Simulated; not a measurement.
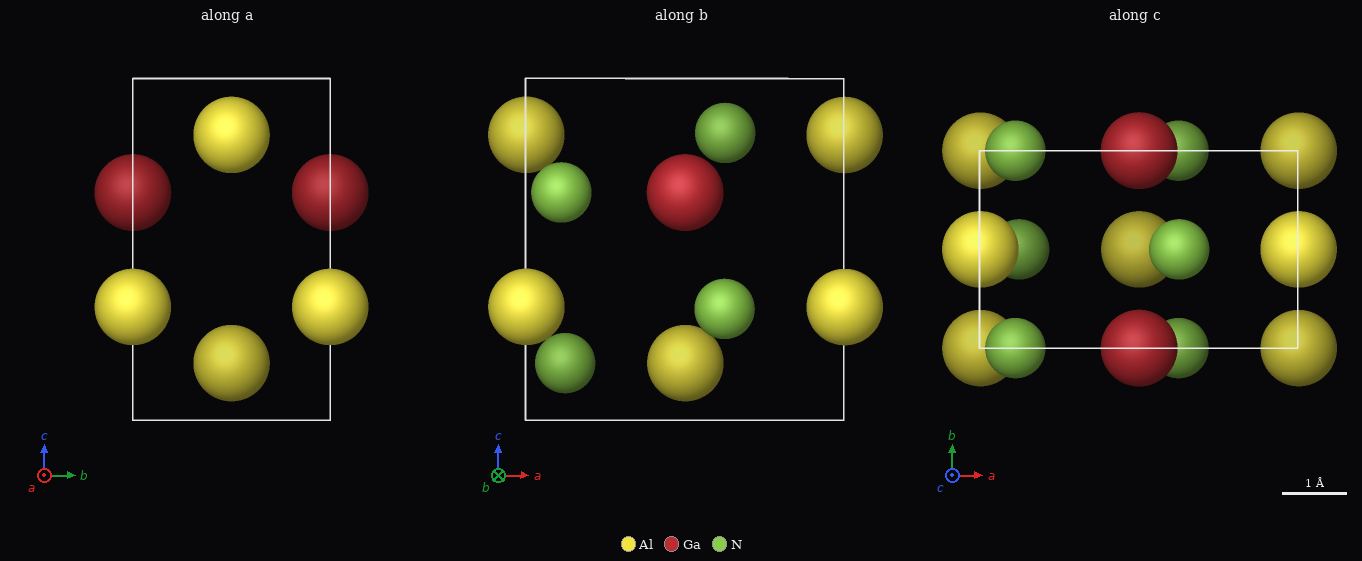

Crystal structure, spheres-only style, seen along the a axis, along the b axis and along the c axis. The frame is the conventional unit cell; atoms at its boundary are shown with their periodic copies.

Lattice parameters: a = 5.038 Å, b = 3.125 Å, c = 5.410 Å, α = 90.00°, β = 90.04°, γ = 90.00°. Put a along x and b in the xy plane.

Express the structure as a POSCAR file, with free fractional coordinates to two decimals.

```
Al Ga N
1.0
     5.038    0.000    0.000
     0.000    3.125    0.000
    -0.003    0.000    5.410
Al Ga N
3 1 4
Direct
  0.00 0.00 0.33
  0.00 0.50 0.83
  0.50 0.50 0.17
  0.50 0.00 0.67
  0.63 0.00 0.33
  0.63 0.50 0.84
  0.12 0.50 0.17
  0.11 0.00 0.67
```

The structure comes from a structure type filled with these elements by a generator (whether the compound takes this form wasn't checked). A relaxation with DFT, r2SCAN, plane waves, PAW gave the geometry drawn.

Timing: the r2SCAN relaxation behind this (8 atoms in its input) took 23 s on 4 threads of Arm Neoverse V2, with a peak memory of 0.55 GiB. The host was shared, so the time is rough. The program was a development build.
